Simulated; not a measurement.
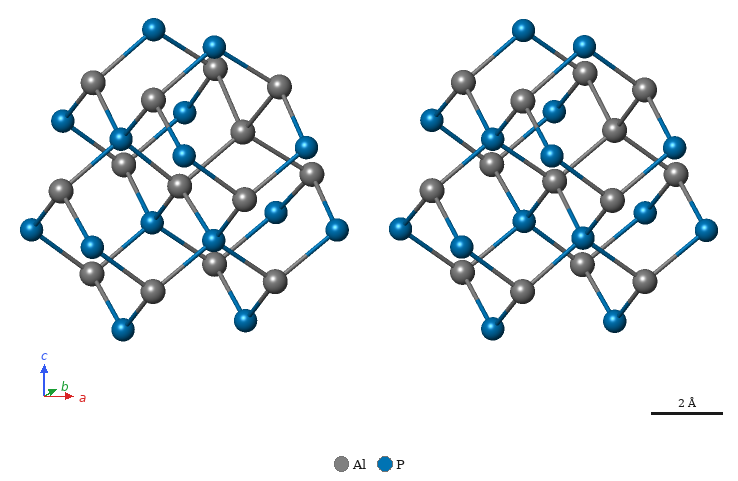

Two geometries of a defect cell of composition Al₃₃P₃₁, drawn at one scale. One is the start of a relaxation, the other its converged end. The picture is a ball-and-stick view of the atoms within 5.0 Å of the atom that moves most (axes of the cell of the calculation (origin shifted)), seen slightly off an axis.

All numbers below come from DFT, PBEsol, PAW, plane waves. Settings: plane-wave cutoff 420 eV; k-point mesh 1 × 1 × 1; mesh shifted by (0.25, 0.25, 0.25); collinear spin; atoms relaxed in a fixed cell; force threshold 0.03 eV/Å; at most 80 steps.

> Which of the two is the end point?

The left one is the relaxed one. After 3 geometry steps the energy has fallen by 1.019 eV per cell of the calculation. The largest force component goes from 1.5 to 0.011 eV/Å. An Al atom moves most: 0.22 Å along [−1 −1 −1]. Largest moves by element: Al 0.22 Å, P 0.12 Å. The cell doesn't change. Some distances before and after: Al–Al 2.356 → 2.570 Å, Al–Al 2.386 → 2.572 Å, Al–Al 2.319 → 2.454 Å, Al–P 2.300 → 2.365 Å. Among the angles between lasting bonds that change: Al–P–Al 111.8° → 106.0°, Al–P–Al 110.7° → 106.1°, Al–Al–P 110.8° → 106.3°. The run took 4.2 s on 1 × NVIDIA GB200 with 8 threads of Arm Neoverse-V2, peak memory 1.8 GiB.
